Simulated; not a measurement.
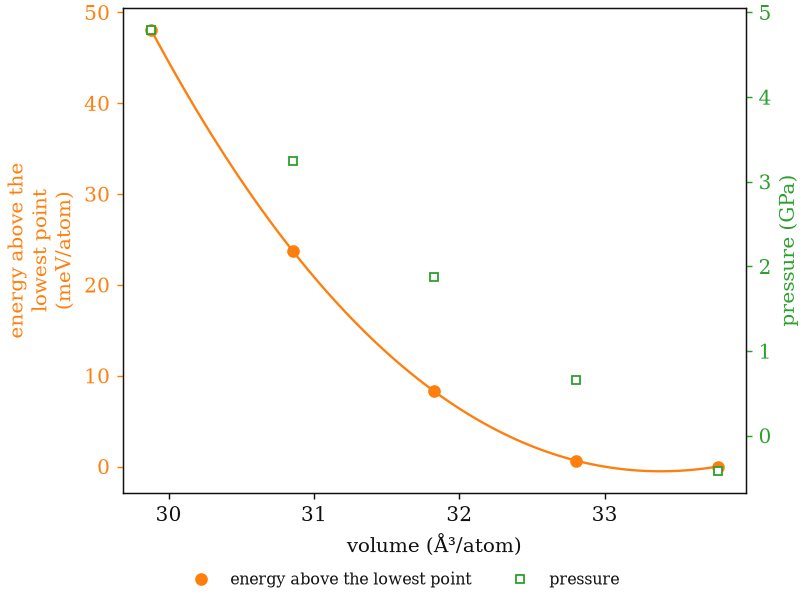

The plot gives the computed energy above the lowest point and pressure against volume for Y, space group Fm-3m (No. 225) (one of a set of cubic test structures, which need not be the stable phase).

Calculation (development build): equation of state of a cubic crystal from periodic Kohn-Sham density functional theory without spin, third-order Birch-Murnaghan fit to the free energies; pressure of the converged LAPW basis. Level: r2SCAN.

| setting | value |
| --- | --- |
| structure type | fcc |
| atoms in cell | 1 |
| space group number | 225 |
| lattice centring | face-centred primitive |
| k mesh | 12×12×12 |
| occupation method | Fermi–Dirac |
| occupation width | 0.1 eV |
| datasets | all-electron LAPW |
| density tolerance | 1e−09 eV |
| bands | 15 |
| nucleus | point |
| search for lower states | default |

The numbers behind the figure:

```json
{"volume (Å³/atom)": "29.88", "energy above the lowest point (meV/atom)": "48.1", "pressure (GPa)": "4.794"}
{"volume (Å³/atom)": "30.85", "energy above the lowest point (meV/atom)": "23.7", "pressure (GPa)": "3.244"}
{"volume (Å³/atom)": "31.83", "energy above the lowest point (meV/atom)": "8.3", "pressure (GPa)": "1.875"}
{"volume (Å³/atom)": "32.80", "energy above the lowest point (meV/atom)": "0.7", "pressure (GPa)": "0.660"}
{"volume (Å³/atom)": "33.78", "energy above the lowest point (meV/atom)": "0.0", "pressure (GPa)": "-0.420"}
```

Keep in mind: cubic model structure, not the ambient form.
